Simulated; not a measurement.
## Single-point calculation, with input and output: Li2TaO3

- system: Li2TaO3 (P4mm, 6 atoms in the cell)
- method: DFT PBE, scalar-relativistic, plane waves, PAW, no spin polarisation

The structure was made by a generator, so it may or may not be a known phase. Figures and captions count atoms from 1; the log counts them from 0 in places.

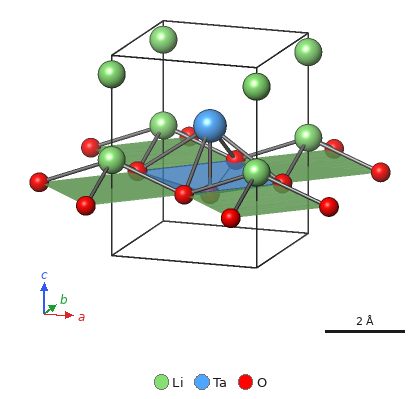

**Figure 1.** The input geometry (polyhedral view of the cell of the calculation, seen slightly off an axis; polyhedra are completed across the faces of the cell). An atom can appear more than once, as a periodic image.

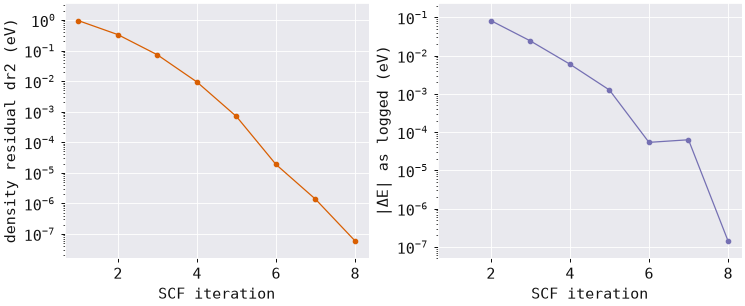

**Figure 2.** Convergence of the self-consistent field: density residual dr2 and size of the energy change against the SCF iteration. The residual falls at every step.

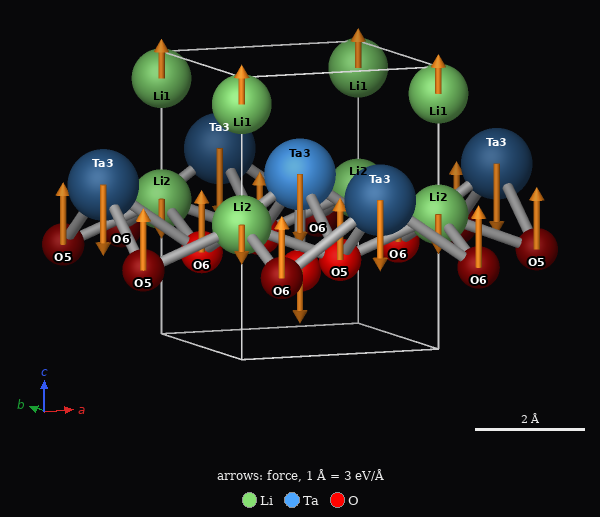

**Figure 3.** Forces on the atoms as orange arrows (ball-and-stick view of the cell of the calculation, seen slightly off an axis; neighbours outside the cell are drawn fainter; atoms are numbered from 1 in the order of the input). The largest act on Ta3 (3.98 eV/Å); O5, O6 (3.49 eV/Å); O4 (2.98 eV/Å); Li2 (2.23 eV/Å), among others. The geometry is not a stationary point of this energy.

These pictures come from the run below.

**Input file**
```yaml
crystal:
  lattice:
    - [3.92864691, 0.0, 0.0]
    - [0.0, 3.92864691, 0.0]
    - [0.0, 0.0, 5.2667507]
  atoms:
    - { symbol: Li, position: [0.0, 0.0, 0.90513735] }
    - { symbol: Li, position: [0.0, 0.0, 0.47695724] }
    - { symbol: Ta, position: [0.5, 0.5, 0.59198954] }
    - { symbol: O, position: [0.5, 0.5, 0.25119875] }
    - { symbol: O, position: [0.5, 0.0, 0.33520243] }
    - { symbol: O, position: [0.0, 0.5, 0.33520243] }
basis:
  ecutwfc: 420
kpoints:
  mp_grid: { grid: [4, 4, 4] }
hamiltonian:
  xc: pbe
scf:
  occupations: { method: gaussian, width: 0.1 }
  lower_state_search: "off"
output:
  forces: true
  stress: true
  eigenvalues: true
```

Command:
```bash
dft run input.yaml --threads 1 --pin off --max-ram 2560MiB --backend cpu --events-out ev --progress --plain --runs-dir out
```

**What the program printed**
```
Engine: dft, x86_64-unknown-linux-gnu
Pseudopotentials: kind: paw
Pseudopotential: Li, paw, valence charge 3, recommended cutoff 420 eV (normal), Li.paw
Pseudopotential: Ta, paw, valence charge 13, recommended cutoff 420 eV (normal), Ta.paw
Pseudopotential: O, paw, valence charge 6, recommended cutoff 420 eV (normal), O.paw
Functional definition: PBE
  parameter kappa = 0.804
  parameter beta = 0.06672455060314922
  exchange = pbe_x(kappa = kappa, mu = beta*pi^2/3)
  correlation = pbe_c(beta = beta)
Crystal: 6 atoms, lattice volume = 81.288 Å³
Basis set: ecut = 420 eV, 1593 PW (Γ), exchange–correlation on 54×54×72 points (8 copies of the dense FFT grid, shifted against one another)
Bands: 25, of which v1, the nominal top of the filled ones, is band 19 counted from 1 (18 counted from 0)
Symmetry: 8 space group operations
Space group: P4mm (ITA 99), of the structure as read, at distance tolerance 4.3e-5 Å
k-points: 18 of 64 (time reversal used)
Non-local potential: Li, projectors of the file, l = 0: 3, l = 1: 2, l = 2: 1
Non-local potential: Ta, projectors of the file, l = 0: 3, l = 1: 2, l = 2: 2, l = 3: 1
Non-local potential: O, projectors of the file, l = 0: 2, l = 1: 2, l = 2: 1
PAW form: soft (Blöchl's): semilocal exchange-correlation on the pseudo side does not see the compensation charge
PAW one-centre angular grid: Li, 110 points (default); XC on 64 Gauss nodes
PAW one-centre angular grid: Ta, 590 points (default); XC on 64 Gauss nodes
PAW one-centre angular grid: O, 110 points (default); XC on 64 Gauss nodes
Initial density: superposition of atomic densities (neutral atoms: chi_scale 0, normalization atom), corrected by the library's trained network
Initial wavefunctions: pseudopotential atomic-orbital guess
Functional: x = pbe(κ = 0.804, μ = 0.2195149727645171), c = pbe(β = 0.06672455060314922)
SCF iter   1: F=—  HF=-12037.667390 eV  |F-HF|=—  |Δ(HF+E_count)|=         —  Δρ=2.84e-2  dr2=9.54e-1  ethr=1.77e-3  ⟨swp⟩=5.6  Hψ=2047  notcnv=0
preconditioner: auto → LDOS  [insulator: Δε(μ)=0.158 eV  Ē_g=9.250 eV  σ=0.100 eV  W_gap=0.74  n_scr=20 (ndim 8)  ℏωp=20.6 eV  f_vac=0.036  D(μ)=2.07/eV (n_scr^D=14)  ε∞_Penn≈6.0  β→1.0]
SCF iter   2: F=—  HF=-12037.585120 eV  |F-HF|=—  |Δ(HF+E_count)|=   8.23e-2  Δρ=1.54e-2  dr2=3.32e-1  ethr=1.77e-3  ⟨swp⟩=2.0  Hψ=698  notcnv=0  defer=20
SCF iter   3: F=—  HF=-12037.560917 eV  |F-HF|=—  |Δ(HF+E_count)|=   2.42e-2  Δρ=8.00e-3  dr2=7.25e-2  ethr=8.96e-4  ⟨swp⟩=2.1  Hψ=656  notcnv=0  defer=20
SCF iter   4: F=—  HF=-12037.554946 eV  |F-HF|=—  |Δ(HF+E_count)|=   5.97e-3  Δρ=3.48e-3  dr2=9.38e-3  ethr=1.96e-4  ⟨swp⟩=1.2  Hψ=470  notcnv=0  defer=17
SCF iter   5: F=—  HF=-12037.553684 eV  |F-HF|=—  |Δ(HF+E_count)|=   1.26e-3  Δρ=9.36e-4  dr2=6.96e-4  ethr=2.53e-5  ⟨swp⟩=1.8  Hψ=518  notcnv=0  defer=14
SCF iter   6: F=—  HF=-12037.553630 eV  |F-HF|=—  |Δ(HF+E_count)|=   5.39e-5  Δρ=1.43e-4  dr2=1.88e-5  ethr=1.88e-6  ⟨swp⟩=2.1  Hψ=549  notcnv=0  defer=14
SCF iter   7: F=—  HF=-12037.553567 eV  |F-HF|=—  |Δ(HF+E_count)|=   6.30e-5  Δρ=4.19e-5  dr2=1.37e-6  ethr=5.08e-8  ⟨swp⟩=2.0  Hψ=726  notcnv=0  defer=14
SCF iter   8: F=-12037.553568 eV  HF=-12037.553568 eV  |F-HF|=2.11e-8  |Δ(HF+E_count)|=   1.43e-7  Δρ=8.77e-6  dr2=5.93e-8  ethr=2.70e-10  ⟨swp⟩=6.3  Hψ=1975  notcnv=0
SCF 1 converged in 8 iterations: F = -12037.553568 eV  dr2 = 5.93e-8
  greatest PAW one-centre occupation: 1.000 electrons in one spin orbital (limit 2), on the Li atom at site 1 (counted from 0), in its partial waves of l = 0
SCF converged after 8 iterations
Free energy (F): -12037.553568 eV
Harris-Foulkes:  -12037.553568 eV  (|F-HF|=2.11e-8)
Internal energy: -12037.539079 eV  (E = F + TS)
E sigma→0 (E₀):  -12037.546323 eV
Entropy (-TS):   -0.014488 eV (-2.415 meV/atom)
Fermi energy:    6.209723 eV
--- Per-component energies (eV) ---
  E_band       = -473.026465
  E_kinetic    = 921.545209
  E_local      = -2893.108658  (includes V_loc(G=0)·N_el)
  E_nonlocal   = 92.907389
  E_hartree    = 1076.789448
  E_xc         = -456.476617
  E_vxc        = -507.722690  (∫ρ·V_xc dr)
  E_paw        = -8908.648448  (= ΣΔE_a)
  E_vpaw       = -240.230835  (= ΣTr[D̂ρ^β])
  E_aug_tail   = 0.007129  (compensation charges beyond the density's cutoff)
  E_ewald      = -1870.554531
  E_smearing   = -0.014488  (= −TS)
  E_closure    = 0.000000  (closes the sum)
  Σ components = -12037.553568   (vs F -12037.553568, Δ=0.00e0)
--- Forces (eV/Å), atoms counted from 1 ---
  atom   1  Li     0.00000000     0.00000000     2.21932690
  atom   2  Li    -0.00000000     0.00000000    -2.22616244
  atom   3  Ta     0.00000000     0.00000000    -3.98406456
  atom   4  O     -0.00000000     0.00000000    -2.98365494
  atom   5  O      0.00000000     0.00000000     3.48731678
  atom   6  O     -0.00000000     0.00000000     3.48731678
  max |Σ_I F_I| component: 7.85e-5 eV/Å
--- Stress (GPa, compression-positive) ---
        3.804087       0.000000      -0.000000
        0.000000       3.804087       0.000000
       -0.000000       0.000000      -7.072670
  P = ⅓ Tr σ = 0.1785 GPa (1.785 kbar)
--- Band table (eV; the first three rows and the last of 18) ---
  k-point 0: bands = ["-63.0443", "-40.0587", "-38.3069", "-29.8017", "-29.4325", "-29.4325", "-13.7192", "-10.7811", "-9.6979", "-0.8171", "-0.8171", "1.1980", "1.9561", "2.8933", "3.9624", "3.9624", "4.6512", "6.9520", "7.4590", "7.4590", "7.8842", "8.0434", "8.0434", "8.9336", "12.4777"]
  k-point 1: bands = ["-63.0443", "-40.0587", "-38.3069", "-29.8024", "-29.4325", "-29.4325", "-13.7028", "-10.7803", "-9.6899", "-0.8341", "-0.8341", "0.7054", "2.0195", "2.8410", "3.9692", "3.9692", "5.1787", "6.9553", "7.5552", "7.5552", "8.0266", "8.0886", "8.0886", "9.1787", "12.4610"]
  k-point 2: bands = ["-63.0443", "-40.0586", "-38.3070", "-29.8031", "-29.4324", "-29.4324", "-13.6863", "-10.7794", "-9.6818", "-0.8507", "-0.8507", "0.3498", "1.9991", "2.7908", "3.9762", "3.9762", "5.6943", "6.9587", "7.6390", "7.6390", "8.1572", "8.1572", "8.1707", "9.3373", "12.2972"]
  k-point 17: bands = ["-63.0433", "-40.0581", "-38.3054", "-29.7926", "-29.4637", "-29.4637", "-12.3661", "-11.3877", "-11.3877", "1.0846", "1.5591", "2.2331", "2.2331", "3.1907", "3.6459", "3.8927", "3.8927", "5.2001", "5.5158", "6.6137", "6.6137", "8.9233", "8.9955", "10.9795", "11.8600"]
```

**Summary**

- outcome: converged
- space group (tolerance 0.01 Å): P4mm (99)
- electrons treated: 37
- free energy: −12037.5536 eV
- Fermi energy: 6.210 eV
- gap on the k-point mesh: none (metallic)
- pressure: 0.18 GPa
- largest force (length of the vector): 3.984 eV/Å
- hardware: 1 thread of Intel Xeon @ 2.50GHz (Skylake/Cascade Lake), 189 GiB of memory available, shared host
- wall time: 6.8 s
- peak memory: 0.34 GiB

**Remarks**

Spin–orbit coupling is left out, which matters for Ta. The cell holds an odd number of electrons but the run has no spin polarisation.
